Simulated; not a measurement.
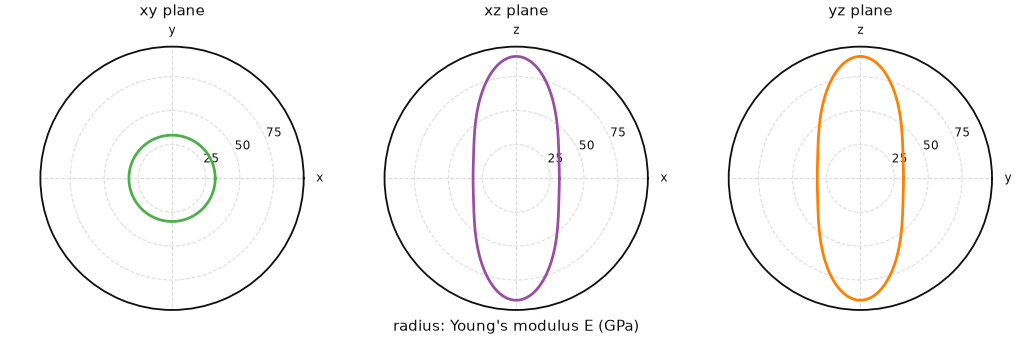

The figure shows the Young's modulus as a function of direction in the xy, xz and yz planes.

Computed with an electronic-structure code: elastic stress-strain coefficients at zero temperature from small strains of the given cell, Voigt order xx yy zz yz xz xy, Cartesian axes of the cell vectors; plane waves with PAW datasets, Γ-centred k mesh. Level: PBE, no spin polarisation.

### For which of these solids was it computed?
A. Ca₃P₂, P6/mmm (No. 191), 37.1 Å³/atom, ions relaxed
B. Si, R-3m (No. 166), 20.4 Å³/atom, ions relaxed
C. AlAs, P6_3mc (No. 186), 23.5 Å³/atom, ions relaxed
D. SiC, P4_2/mnm (No. 136), 11.0 Å³/atom, ions relaxed

A, Ca₃P₂: E along x, y, z: 31.8, 31.8, 89.9 GPa. The others give: AlAs, E along x, y, z: 105, 105, 126 GPa; SiC, E along x, y, z: 314, 314, 479 GPa; Si, E along x, y, z: 161, 161, 184 GPa.

For Ca₃P₂, limits of the calculation: metal sensitive to the k mesh.

For Si, limits of the calculation: a crossing between the sampled k points may be missed.

Timing: 4 timed runs behind this (PBE elastic-constant; inputs of 5 to 8 atoms) took 6.6 to 14 min of wall time each, on 1 to 4 threads of various AMD EPYC and Arm Neoverse processors. The hosts were shared, so the times are rough. The program was a development build.
